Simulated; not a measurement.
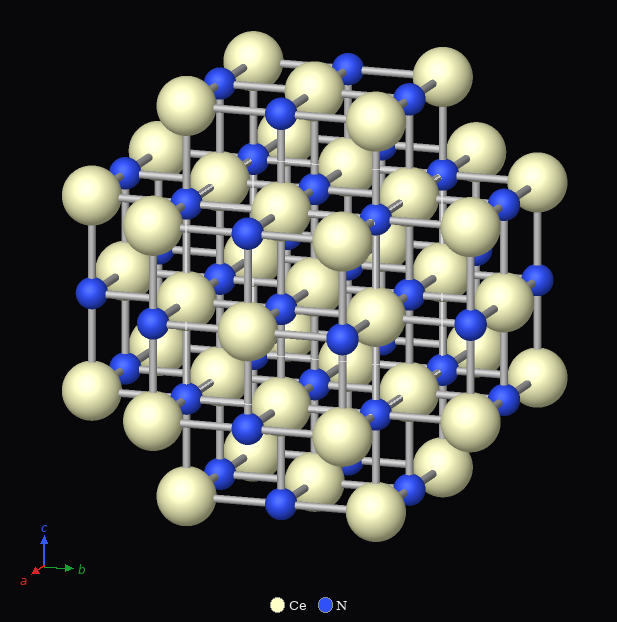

Ball-and-stick representation of a periodic structure, projected slightly off an axis. The edges of the conventional unit cell are marked. Periodic images bonded to atoms of the box are shown as well.

Bonds shown: Ce–N up to 3.16 Å (cut-off distances).

The composition is CeN.

### Which prototype does it follow?

Rock salt (NaCl type).

### What are the neighbours of Ce?

Six N in an octahedral arrangement.

### What is the coordination of N?

Six Ce in an octahedral arrangement.

Its origin is a structure type known for this compound. Earlier steps of the study, as a rule a relaxation of our own, may have changed the cell and positions, so they can lie some per cent off the listed ones. It went into a calculation with the program.

The PBEsol+U single point with spin-orbit coupling behind this (2 atoms in its input) took 57 s (wall time) on 4 threads of Arm Neoverse V2, with a peak memory of 0.76 GiB. The host was shared, so the time is rough. The program was a development build.
